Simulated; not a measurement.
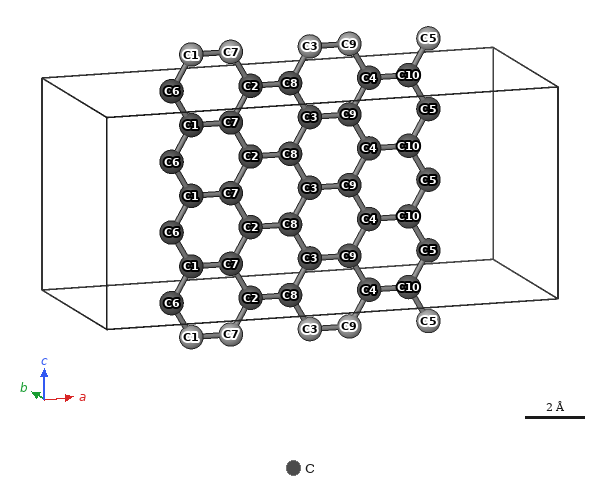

*The starting structure (ball-and-stick view of the 3 repeat of the cell, with the vacuum cut short, seen slightly off an axis; neighbours outside the cell are drawn fainter; atoms are numbered from 1 in the order of the input).*

Near neighbours in the crystal (not all of them lie inside the picture): C has 3 C at 1.42 Å; C has 2 C at 1.42 Å.

**Geometry relaxation of C (part 1 of 4)**

System: C (10 atoms in the cell).
Method: DFT, PBE, plane waves, PAW, spin-polarised.

Some settings of this run were made unusual or wrong on purpose. Figures and captions count atoms from 1; the log counts them from 0 in places.

### Input file
```yaml
crystal:
  lattice:
    - [18.3, 0.0, 0.0]
    - [0.0, 9.3, 0.0]
    - [0.0, 0.0, 2.4665450959]
  atoms:
    - { symbol: C, position: [0.2860018412, 0.5, 0.5], spin: 1.0 }
    - { symbol: C, position: [0.4027281096, 0.5, 0.0] }
    - { symbol: C, position: [0.5194543781, 0.5, 0.5] }
    - { symbol: C, position: [0.6361806465, 0.5, 0.0] }
    - { symbol: C, position: [0.752906915, 0.5, 0.5], spin: 1.0 }
    - { symbol: C, position: [0.247093085, 0.5, 0.0], spin: 1.0 }
    - { symbol: C, position: [0.3638193535, 0.5, 0.5] }
    - { symbol: C, position: [0.4805456219, 0.5, 0.0] }
    - { symbol: C, position: [0.5972718904, 0.5, 0.5] }
    - { symbol: C, position: [0.7139981588, 0.5, 0.0], spin: 1.0 }
basis:
  ecutwfc: 420
kpoints:
  mp_grid: { grid: [1, 1, 36] }
hamiltonian:
  xc: pbe
scf:
  occupations: { method: gaussian, width: 0.05 }
  convergence: { dr2_threshold: 1.0e-20 }
  max_iter: 100
output:
  forces: true
  eigenvalues: true
  stress: true
magnetization:
  spin_polarized: true
relax:
  adjacent_minimum: "off"
  f_tol: 0.02
  max_steps: 45
  cell: { fix: [a, b, alpha, beta, gamma], stress_tol: 0.03 }
```

Machine: 4 threads of Intel Xeon (Granite Rapids), 192 GiB of memory available, shared host.

Run as:
```bash
dft run input.yaml --threads 4 --pin off --max-ram 11264MiB --backend cpu --events-out ev --progress --plain --runs-dir out
```

### Output
```
The last accepted step is kept in [file] (removed where the run ends without a failure and the disk answers)
Engine: dft, x86_64-unknown-linux-gnu
Pseudopotentials: kind: paw
Pseudopotential: C, paw, valence charge 4, recommended cutoff 420 eV (normal), C.paw
Functional definition: PBE
  parameter kappa = 0.804
  parameter beta = 0.06672455060314922
  exchange = pbe_x(kappa = kappa, mu = beta*pi^2/3)
  correlation = pbe_c(beta = beta)
Crystal: 10 atoms, lattice volume = 419.781 Å³
Basis set: ecut = 420 eV, 8171 PW (Γ), exchange–correlation on 250×128×36 points (8 copies of the dense FFT grid, shifted against one another)
Bands: 32, of which v1, the nominal top of the filled ones, is band 20 counted from 1 (19 counted from 0)
Symmetry: 8 space group operations
Space group: Pmma (ITA 51), of the structure as read, at distance tolerance 7.5e-5 Å
Magnetic group: BNS 51.289 (UNI 387), of the structure as read, at distance tolerance 7.5e-5 Å
k-points: 19 of 36
Non-local potential: C, projectors of the file, l = 0: 2, l = 1: 2, l = 2: 1
PAW form: soft (Blöchl's): semilocal exchange-correlation on the pseudo side does not see the compensation charge
PAW one-centre angular grid: C, 110 points (default); XC on 64 Gauss nodes
Initial density: superposition of atomic densities (neutral atoms: chi_scale 0, normalization atom)
Starting moments: Σ|m| = 4 μB on 4 of 10 sites
Initial wavefunctions: pseudopotential atomic-orbital guess
Functional: x = pbe(κ = 0.804, μ = 0.2195149727645171), c = pbe(β = 0.06672455060314922)
SCF iter   1: F=—  HF=-2507.276133 eV  |F-HF|=—  |Δ(HF+E_count)|=         —  Δρ=3.69e-2 (↑2.93e-2 ↓3.69e-2)  dr2=1.33e1  dr2_m=1.04e0  M=1.643 μB ∫|m|=1.754 μB  β_m=0.30  ethr=3.10e-3  ⟨swp⟩=8.6  Hψ=7131  notcnv=0  defer=17
preconditioner: auto → LDOS  [metal: Δε(μ)=0.003 eV  Ē_g=15.364 eV  σ=0.050 eV  W_gap=0.04  n_scr=42 (ndim 8)  ℏωp=11.4 eV  f_vac=0.676  D(μ)=5.76/eV (n_scr^D=36)]
spin=Collinear: LDOS preconditioning applied to the charge; magnetization (m = ρ↑ − ρ↓) channel mixes plain (no charge-response kernel on spin).
SCF iter   2: F=—  HF=-2504.732673 eV  |F-HF|=—  |Δ(HF+E_count)|=    2.54e0  Δρ=2.49e-2 (↑1.90e-2 ↓2.49e-2)  dr2=5.89e0  dr2_m=5.39e-1  M=1.923 μB ∫|m|=1.965 μB  β_m=0.30  ethr=3.10e-3  ⟨swp⟩=2.2  Hψ=2508  notcnv=0  defer=236
SCF iter   3: F=—  HF=-2502.922808 eV  |F-HF|=—  |Δ(HF+E_count)|=    1.81e0  Δρ=1.22e-2 (↑8.39e-3 ↓1.22e-2)  dr2=7.38e-1  dr2_m=3.31e-1  M=2.371 μB ∫|m|=2.407 μB  β_m=0.30  ethr=3.10e-3  ⟨swp⟩=3.7  Hψ=2408  notcnv=0  defer=241
SCF iter   4: F=—  HF=-2503.056113 eV  |F-HF|=—  |Δ(HF+E_count)|=   1.33e-1  Δρ=8.71e-3 (↑5.98e-3 ↓8.71e-3)  dr2=3.29e-1  dr2_m=1.89e-1  M=2.385 μB ∫|m|=2.427 μB  β_m=0.30  ethr=1.84e-3  ⟨swp⟩=2.4  Hψ=1765  notcnv=0  defer=243
SCF iter   5: F=—  HF=-2503.129242 eV  |F-HF|=—  |Δ(HF+E_count)|=   7.31e-2  Δρ=6.31e-3 (↑4.80e-3 ↓6.31e-3)  dr2=1.31e-1  dr2_m=1.06e-1  M=2.403 μB ∫|m|=2.458 μB  β_m=0.30  ethr=8.21e-4  ⟨swp⟩=2.7  Hψ=1376  notcnv=0  defer=241
SCF iter   6: F=—  HF=-2503.174878 eV  |F-HF|=—  |Δ(HF+E_count)|=   4.56e-2  Δρ=4.22e-3 (↑3.85e-3 ↓4.22e-3)  dr2=1.25e-2  dr2_m=6.01e-2  M=2.407 μB ∫|m|=2.480 μB  β_m=0.30  ethr=3.28e-4  ⟨swp⟩=3.0  Hψ=1723  notcnv=0  defer=236
SCF iter   7: F=—  HF=-2503.217076 eV  |F-HF|=—  |Δ(HF+E_count)|=   4.22e-2  Δρ=3.92e-3 (↑2.96e-3 ↓3.92e-3)  dr2=2.12e-2  dr2_m=4.34e-2  M=2.466 μB ∫|m|=2.561 μB  β_m=0.30  ethr=3.13e-5  ⟨swp⟩=2.4  Hψ=1897  notcnv=0  defer=230
SCF iter   8: F=—  HF=-2503.246212 eV  |F-HF|=—  |Δ(HF+E_count)|=   2.91e-2  Δρ=3.38e-3 (↑2.39e-3 ↓3.38e-3)  dr2=2.27e-2  dr2_m=2.95e-2  M=2.496 μB ∫|m|=2.614 μB  β_m=0.30  ethr=3.13e-5  ⟨swp⟩=2.7  Hψ=1731  notcnv=0  defer=224
SCF iter   9: F=—  HF=-2503.264654 eV  |F-HF|=—  |Δ(HF+E_count)|=   1.84e-2  Δρ=2.29e-3 (↑2.29e-3 ↓2.06e-3)  dr2=7.08e-3  dr2_m=1.75e-2  M=2.485 μB ∫|m|=2.623 μB  β_m=0.30  ethr=3.13e-5  ⟨swp⟩=2.7  Hψ=1891  notcnv=0  defer=227
Mixer restart at iter 9: flushing history
spin-set hold released at iteration 9 (site moments contracting): the magnetisation degrees of freedom join the quasi-Newton model from the next iteration; the mixer history was flushed
SCF iter  10: F=—  HF=-2503.276892 eV  |F-HF|=—  |Δ(HF+E_count)|=   1.22e-2  Δρ=1.87e-3 (↑1.83e-3 ↓1.87e-3)  dr2=1.18e-3  dr2_m=1.29e-2  M=2.500 μB ∫|m|=2.661 μB  β_m=0.65  ethr=1.77e-5  ⟨swp⟩=2.7  Hψ=1806  notcnv=0  defer=209
SCF iter  11: F=—  HF=-2503.299839 eV  |F-HF|=—  |Δ(HF+E_count)|=   2.29e-2  Δρ=7.35e-4 (↑5.56e-4 ↓7.35e-4)  dr2=3.69e-4  dr2_m=1.56e-3  M=2.500 μB ∫|m|=2.728 μB  β_m=0.80  ethr=2.96e-6  ⟨swp⟩=3.2  Hψ=2568  notcnv=0  defer=209
SCF iter  12: F=—  HF=-2503.302331 eV  |F-HF|=—  |Δ(HF+E_count)|=   2.49e-3  Δρ=2.56e-4 (↑2.56e-4 ↓1.38e-4)  dr2=3.45e-4  dr2_m=1.12e-4  M=2.500 μB ∫|m|=2.769 μB  β_m=0.78  ethr=9.22e-7  ⟨swp⟩=3.0  Hψ=2427  notcnv=0  defer=210
SCF iter  13: F=—  HF=-2503.302418 eV  |F-HF|=—  |Δ(HF+E_count)|=   8.70e-5  Δρ=1.17e-4 (↑8.94e-5 ↓1.17e-4)  dr2=5.22e-5  dr2_m=3.74e-5  M=2.500 μB ∫|m|=2.776 μB  β_m=0.89  ethr=8.63e-7  ⟨swp⟩=2.1  Hψ=1823  notcnv=0  defer=210
SCF iter  14: F=—  HF=-2503.302486 eV  |F-HF|=—  |Δ(HF+E_count)|=   6.84e-5  Δρ=6.46e-5 (↑3.06e-5 ↓6.46e-5)  dr2=2.69e-5  dr2_m=4.53e-6  M=2.500 μB ∫|m|=2.782 μB  β_m=0.76  ethr=1.30e-7  ⟨swp⟩=2.0  Hψ=1791  notcnv=0  defer=210
SCF iter  15: F=—  HF=-2503.302486 eV  |F-HF|=—  |Δ(HF+E_count)|=   5.90e-7  Δρ=2.40e-5 (↑7.25e-6 ↓2.40e-5)  dr2=3.38e-6  dr2_m=7.08e-7  M=2.500 μB ∫|m|=2.785 μB  β_m=0.74  ethr=6.73e-8  ⟨swp⟩=2.0  Hψ=1705  notcnv=0  defer=210
SCF iter  16: F=—  HF=-2503.302506 eV  |F-HF|=—  |Δ(HF+E_count)|=   2.03e-5  Δρ=1.35e-5 (↑4.86e-6 ↓1.35e-5)  dr2=1.93e-6  dr2_m=2.07e-7  M=2.500 μB ∫|m|=2.786 μB  β_m=0.82  ethr=8.46e-9  ⟨swp⟩=2.4  Hψ=1877  notcnv=0  defer=210
SCF iter  17: F=—  HF=-2503.302506 eV  |F-HF|=—  |Δ(HF+E_count)|=   1.37e-7  Δρ=9.59e-6 (↑2.54e-6 ↓9.59e-6)  dr2=8.39e-7  dr2_m=8.27e-8  M=2.500 μB ∫|m|=2.786 μB  β_m=0.77  ethr=4.83e-9  ⟨swp⟩=1.3  Hψ=1178  notcnv=0  defer=210
SCF iter  18: F=—  HF=-2503.302506 eV  |F-HF|=—  |Δ(HF+E_count)|=   4.09e-8  Δρ=2.48e-6 (↑1.00e-6 ↓2.48e-6)  dr2=3.61e-8  dr2_m=7.79e-9  M=2.500 μB ∫|m|=2.786 μB  β_m=0.83  ethr=2.10e-9  ⟨swp⟩=2.4  Hψ=1665  notcnv=0  defer=210
SCF iter  19: F=—  HF=-2503.302506 eV  |F-HF|=—  |Δ(HF+E_count)|=   2.32e-8  Δρ=8.19e-7 (↑8.19e-7 ↓5.83e-7)  dr2=1.62e-9  dr2_m=1.65e-9  M=2.500 μB ∫|m|=2.786 μB  β_m=0.92  ethr=9.03e-11  ⟨swp⟩=2.1  Hψ=1743  notcnv=0  defer=210
SCF iter  20: F=—  HF=-2503.302506 eV  |F-HF|=—  |Δ(HF+E_count)|=   3.36e-9  Δρ=1.15e-7 (↑1.15e-7 ↓1.08e-7)  dr2=6.15e-11  dr2_m=3.47e-11  M=2.500 μB ∫|m|=2.786 μB  β_m=0.96  ethr=4.06e-12  ⟨swp⟩=2.4  Hψ=1923  notcnv=0  defer=210
SCF iter  21: F=—  HF=-2503.302506 eV  |F-HF|=—  |Δ(HF+E_count)|=  4.50e-11  Δρ=3.28e-8 (↑3.28e-8 ↓2.31e-8)  dr2=6.13e-12  dr2_m=1.76e-12  M=2.500 μB ∫|m|=2.786 μB  β_m=0.91  ethr=1.54e-13 (applied; sched 1.00e-12)  ⟨swp⟩=2.9  Hψ=2008  notcnv=0  defer=211
SCF iter  22: F=—  HF=-2503.302506 eV  |F-HF|=—  |Δ(HF+E_count)|=  2.09e-11  Δρ=6.20e-9 (↑6.01e-9 ↓6.20e-9)  dr2=1.62e-13  dr2_m=1.17e-13  M=2.500 μB ∫|m|=2.786 μB  β_m=0.96  ethr=1.53e-14 (applied; sched 1.00e-12)  ⟨swp⟩=3.0  Hψ=2118  notcnv=0  defer=211
SCF iter  23: F=—  HF=-2503.302506 eV  |F-HF|=—  |Δ(HF+E_count)|=  4.55e-13  Δρ=2.42e-9 (↑2.42e-9 ↓1.86e-9)  dr2=9.30e-14  dr2_m=3.51e-15  M=2.500 μB ∫|m|=2.786 μB  β_m=0.83  ethr=4.06e-16 (applied; sched 1.00e-12)  ⟨swp⟩=3.4  Hψ=2663  notcnv=0  defer=211
SCF iter  24: F=—  HF=-2503.302506 eV  |F-HF|=—  |Δ(HF+E_count)|=  2.73e-12  Δρ=6.34e-10 (↑6.34e-10 ↓5.55e-10)  dr2=9.55e-15  dr2_m=4.93e-16  M=2.500 μB ∫|m|=2.786 μB  β_m=0.78  ethr=2.33e-16 (applied; sched 1.00e-12)  ⟨swp⟩=3.2  Hψ=2535  notcnv=0  defer=211
SCF iter  25: F=—  HF=-2503.302506 eV  |F-HF|=—  |Δ(HF+E_count)|=  1.36e-12  Δρ=2.64e-10 (↑1.44e-10 ↓2.64e-10)  dr2=8.33e-16  dr2_m=4.33e-17  M=2.500 μB ∫|m|=2.786 μB  β_m=0.72  ethr=2.39e-17 (applied; sched 1.00e-12)  ⟨swp⟩=3.1  Hψ=2463  notcnv=0  defer=211
SCF iter  26: F=—  HF=-2503.302506 eV  |F-HF|=—  |Δ(HF+E_count)|=  2.27e-12  Δρ=7.43e-11 (↑7.43e-11 ↓5.65e-11)  dr2=5.04e-17  dr2_m=9.35e-18  M=2.500 μB ∫|m|=2.786 μB  β_m=0.73  ethr=2.08e-18 (applied; sched 1.00e-12)  ⟨swp⟩=3.4  Hψ=2652  notcnv=0  defer=211
SCF iter  27: F=—  HF=-2503.302506 eV  |F-HF|=—  |Δ(HF+E_count)|=  4.55e-13  Δρ=2.19e-11 (↑2.08e-11 ↓2.19e-11)  dr2=4.09e-18  dr2_m=1.18e-18  M=2.500 μB ∫|m|=2.786 μB  β_m=0.81  ethr=9.19e-19 (applied; sched 1.00e-12)  ⟨swp⟩=3.3  Hψ=2473  notcnv=0  defer=211
SCF iter  28: F=—  HF=-2503.302506 eV  |F-HF|=—  |Δ(HF+E_count)|=  2.27e-12  Δρ=7.13e-12 (↑3.87e-12 ↓7.13e-12)  dr2=3.73e-19  dr2_m=4.21e-20  M=2.500 μB ∫|m|=2.786 μB  β_m=0.74  ethr=9.19e-19 (applied; sched 1.00e-12)  ⟨swp⟩=3.0  Hψ=2129  notcnv=0  defer=211
SCF iter  29: F=—  HF=-2503.302506 eV  |F-HF|=—  |Δ(HF+E_count)|=   4.59e-8  Δρ=7.60e-9 (↑1.20e-9 ↓7.60e-9)  dr2=2.96e-13  dr2_m=4.98e-14  M=2.500 μB ∫|m|=2.786 μB  β_m=0.74  ethr=9.19e-19 (applied; sched 1.00e-12)  ⟨swp⟩=7.3  Hψ=5793  notcnv=0  defer=211
SCF iter  30: F=—  HF=-2503.302506 eV  |F-HF|=—  |Δ(HF+E_count)|=  3.18e-12  Δρ=7.60e-9 (↑1.20e-9 ↓7.60e-9)  dr2=2.96e-13  dr2_m=4.98e-14  M=2.500 μB ∫|m|=2.786 μB  β_m=0.39  ethr=7.40e-16 (applied; sched 1.00e-12)  ⟨swp⟩=1.0  Hψ=1005  notcnv=0  defer=211
SCF iter  31: F=—  HF=-2503.302506 eV  |F-HF|=—  |Δ(HF+E_count)|=    0.00e0  Δρ=7.59e-9 (↑1.20e-9 ↓7.59e-9)  dr2=2.95e-13  dr2_m=4.96e-14  M=2.500 μB ∫|m|=2.786 μB  β_m=0.20  ethr=7.41e-16 (applied; sched 1.00e-12)  ⟨swp⟩=1.0  Hψ=1005  notcnv=0  defer=211
SCF iter  32: F=—  HF=-2503.302506 eV  |F-HF|=—  |Δ(HF+E_count)|=    0.00e0  Δρ=7.63e-9 (↑1.21e-9 ↓7.63e-9)  dr2=2.98e-13  dr2_m=5.01e-14  M=2.500 μB ∫|m|=2.786 μB  β_m=0.11  ethr=7.37e-16 (applied; sched 1.00e-12)  ⟨swp⟩=1.0  Hψ=1005  notcnv=0  defer=211
SCF iter  33: F=—  HF=-2503.302506 eV  |F-HF|=—  |Δ(HF+E_count)|=  2.73e-12  Δρ=7.58e-9 (↑1.20e-9 ↓7.58e-9)  dr2=2.95e-13  dr2_m=4.95e-14  M=2.500 μB ∫|m|=2.786 μB  β_m=0.07  ethr=7.46e-16 (applied; sched 1.00e-12)  ⟨swp⟩=1.0  Hψ=1005  notcnv=0  defer=211
SCF iter  34: F=—  HF=-2503.302506 eV  |F-HF|=—  |Δ(HF+E_count)|=  3.18e-12  Δρ=7.59e-9 (↑1.20e-9 ↓7.59e-9)  dr2=2.96e-13  dr2_m=4.97e-14  M=2.500 μB ∫|m|=2.786 μB  β_m=0.04  ethr=7.37e-16 (applied; sched 1.00e-12)  ⟨swp⟩=1.0  Hψ=1005  notcnv=0  defer=211
SCF iter  35: F=—  HF=-2503.302506 eV  |F-HF|=—  |Δ(HF+E_count)|=  5.00e-12  Δρ=7.61e-9 (↑1.20e-9 ↓7.61e-9)  dr2=2.97e-13  dr2_m=4.99e-14  M=2.500 μB ∫|m|=2.786 μB  β_m=0.02  ethr=7.40e-16 (applied; sched 1.00e-12)  ⟨swp⟩=1.0  Hψ=1005  notcnv=0  defer=211
SCF iter  36: F=—  HF=-2503.302506 eV  |F-HF|=—  |Δ(HF+E_count)|=  2.27e-12  Δρ=7.59e-9 (↑1.20e-9 ↓7.59e-9)  dr2=2.96e-13  dr2_m=4.97e-14  M=2.500 μB ∫|m|=2.786 μB  β_m=0.01  ethr=7.42e-16 (applied; sched 1.00e-12)  ⟨swp⟩=1.0  Hψ=1005  notcnv=0  defer=211
SCF iter  37: F=—  HF=-2503.302506 eV  |F-HF|=—  |Δ(HF+E_count)|=  1.82e-12  Δρ=2.08e-9 (↑1.86e-9 ↓2.08e-9)  dr2=1.25e-14  dr2_m=1.05e-14  M=2.500 μB ∫|m|=2.786 μB  β_m=0.06  ethr=7.39e-16 (applied; sched 1.00e-12)  ⟨swp⟩=2.6  Hψ=1828  notcnv=0  defer=211
SCF iter  38: F=—  HF=-2503.302506 eV  |F-HF|=—  |Δ(HF+E_count)|=  1.36e-12  Δρ=1.95e-9 (↑1.79e-9 ↓1.95e-9)  dr2=1.05e-14  dr2_m=9.57e-15  M=2.500 μB ∫|m|=2.786 μB  β_m=0.53  ethr=3.14e-17 (applied; sched 1.00e-12)  ⟨swp⟩=2.1  Hψ=1334  notcnv=0  defer=211
SCF iter  39: F=—  HF=-2503.302506 eV  |F-HF|=—  |Δ(HF+E_count)|=  1.36e-12  Δρ=8.46e-10 (↑4.35e-10 ↓8.46e-10)  dr2=5.39e-15  dr2_m=9.30e-16  M=2.500 μB ∫|m|=2.786 μB  β_m=0.52  ethr=2.63e-17 (applied; sched 1.00e-12)  ⟨swp⟩=3.1  Hψ=2137  notcnv=0  defer=211
SCF iter  40: F=—  HF=-2503.302506 eV  |F-HF|=—  |Δ(HF+E_count)|=  9.09e-13  Δρ=4.33e-10 (↑3.60e-10 ↓4.33e-10)  dr2=4.43e-16  dr2_m=5.12e-16  M=2.500 μB ∫|m|=2.786 μB  β_m=0.74  ethr=1.35e-17 (applied; sched 1.00e-12)  ⟨swp⟩=2.4  Hψ=1683  notcnv=0  defer=211
SCF iter  41: F=—  HF=-2503.302506 eV  |F-HF|=—  |Δ(HF+E_count)|=  4.55e-13  Δρ=1.48e-10 (↑5.37e-11 ↓1.48e-10)  dr2=1.18e-16  dr2_m=2.69e-17  M=2.500 μB ∫|m|=2.786 μB  β_m=0.71  ethr=1.11e-18 (applied; sched 1.00e-12)  ⟨swp⟩=2.8  Hψ=2093  notcnv=0  defer=211
SCF iter  42: F=—  HF=-2503.302506 eV  |F-HF|=—  |Δ(HF+E_count)|=  4.55e-13  Δρ=4.71e-11 (↑4.71e-11 ↓2.59e-11)  dr2=6.60e-18  dr2_m=3.82e-18  M=2.500 μB ∫|m|=2.786 μB  β_m=0.75  ethr=9.19e-19 (applied; sched 1.00e-12)  ⟨swp⟩=2.1  Hψ=1637  notcnv=0  defer=211
SCF iter  43: F=—  HF=-2503.302506 eV  |F-HF|=—  |Δ(HF+E_count)|=  1.36e-12  Δρ=1.66e-11 (↑9.02e-12 ↓1.66e-11)  dr2=1.15e-18  dr2_m=4.80e-19  M=2.500 μB ∫|m|=2.786 μB  β_m=0.74  ethr=9.19e-19 (applied; sched 1.00e-12)  ⟨swp⟩=2.2  Hψ=1344  notcnv=0  defer=211
SCF iter  44: F=—  HF=-2503.302506 eV  |F-HF|=—  |Δ(HF+E_count)|=  1.36e-12  Δρ=6.94e-12 (↑6.94e-12 ↓4.70e-12)  dr2=1.60e-19  dr2_m=1.11e-19  M=2.500 μB ∫|m|=2.786 μB  β_m=0.78  ethr=9.19e-19 (applied; sched 1.00e-12)  ⟨swp⟩=1.5  Hψ=1097  notcnv=0  defer=211
SCF iter  45: F=—  HF=-2503.302506 eV  |F-HF|=—  |Δ(HF+E_count)|=  9.09e-13  Δρ=2.57e-12 (↑2.36e-12 ↓2.57e-12)  dr2=1.34e-20  dr2_m=2.04e-20  M=2.500 μB ∫|m|=2.786 μB  β_m=0.87  ethr=9.19e-19 (applied; sched 1.00e-12)  ⟨swp⟩=1.0  Hψ=1005  notcnv=0  defer=211
SCF iter  46: F=-2503.302506 eV  HF=-2503.302506 eV  |F-HF|=4.55e-13  |Δ(HF+E_count)|=  1.36e-12  Δρ=4.96e-13 (↑4.96e-13 ↓4.27e-13)  dr2=1.35e-21  dr2_m=5.49e-22  M=2.500 μB ∫|m|=2.786 μB  ethr=1.00e-12  ⟨swp⟩=21.6  Hψ=7107  notcnv=0
SCF 1 converged in 46 iterations: F = -2503.302506 eV  dr2 = 1.35e-21
  greatest PAW one-centre occupation: 0.725 electrons in one spin orbital (limit 2), on the C atom at site 5 (counted from 0), in its partial waves of l = 0
relax step   1: F+E_penalty+E_count = -2503.30250639 eV  Δ(F+E_penalty+E_count) = +0.000e0 eV  max|allowed force component| = 3.325e0 eV/Å  Δτ_max = 0.0000 Å  P = -0.413 GPa  Ω = 419.781 Å³  fix = [a, b, alpha, beta, gamma]  reactions: a -0.653, b -0.015 GPa  (46 SCF iters, accepted)
Crystal: 10 atoms, lattice volume = 421.434 Å³
Basis set: ecut = 420 eV, 8199 PW (Γ), exchange–correlation on 250×128×36 points (8 copies of the dense FFT grid, shifted against one another)
Initial density: handed on by an earlier stage of this run
Starting moments: Σ|m| = 4 μB on 4 of 10 sites; this step starts from the density that it was given
Initial wavefunctions: those handed on with the density
iter 1 solved again at ethr=3.27e-5 eV; its pass at ethr=3.10e-3 eV (dr2=1.31e-2 eV) is discarded
```
